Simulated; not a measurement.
Consider ScAg.

```yaml
crystal:
  lattice:
    - [3.40318, 0.00000, 0.00000]
    - [0.00000, 3.40318, 0.00000]
    - [0.00000, 0.00000, 3.40318]
  atoms:
    - { symbol: Sc, position: [0.00000, 0.00000, 0.00000] }
    - { symbol: Ag, position: [0.50000, 0.50000, 0.50000] }
```

Space group Pm-3m; a generated structure, not necessarily the stable one; changed on purpose from its base cell (volume × 0.97); computed pressure about 3 GPa in this cell.

Theory: DFT PBE, scalar-relativistic, plane waves, PAW.

Question: What can the converged valence pseudo-density and electron localisation function tell about the bonding?

Answer: Sc–Ag (2.95 Å): ρ at the midpoint is about 0.19 e/Å³; the ELF is about 0.25 at the midpoint; no localised pair shows between them.

Question: Does the calculation give a band gap?

Answer: It is metallic or semimetallic at this level of theory: no gap opens.

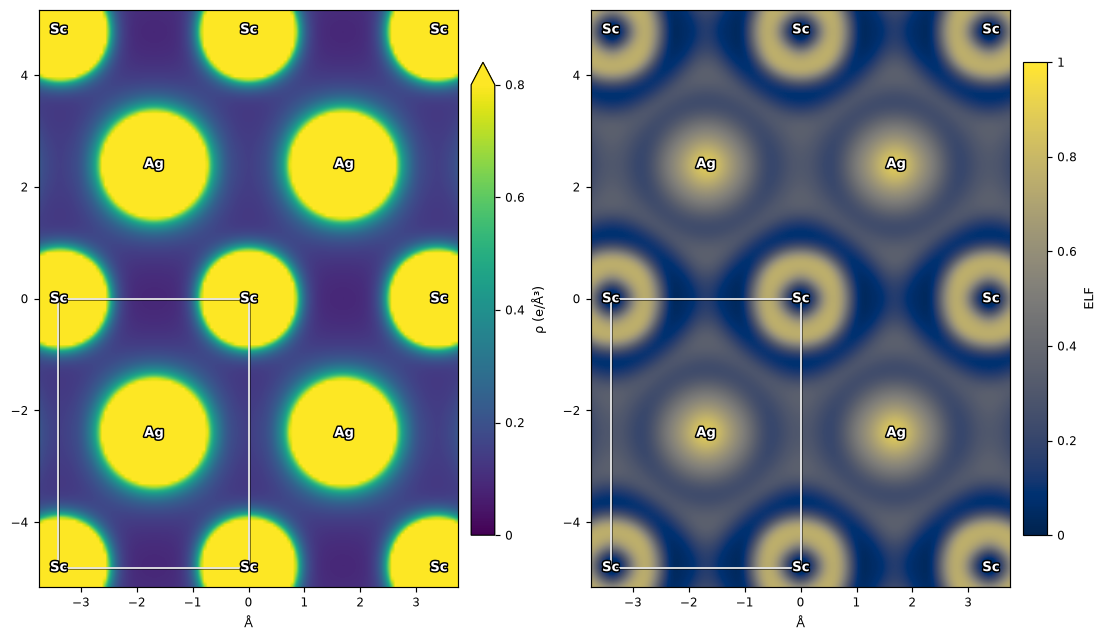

Computed valence pseudo-density and electron localisation function on the (101̄) plane of the conventional cell, in this order. 

In a PAW calculation such maps are meaningful between the atoms, not at the nuclei.

Cost: the PBE single point behind this (2 atoms in its input) took 3.2 s (wall time) on one thread of Intel Xeon Platinum 8488C (Sapphire Rapids), with a peak memory of 0.43 GiB. Launch command: `dft run input.yaml --threads 1 --pin off --max-ram 2560MiB --backend cpu --events-out ev --progress --plain --runs-dir out`. The host was shared, so the time is rough. The program was a development build.
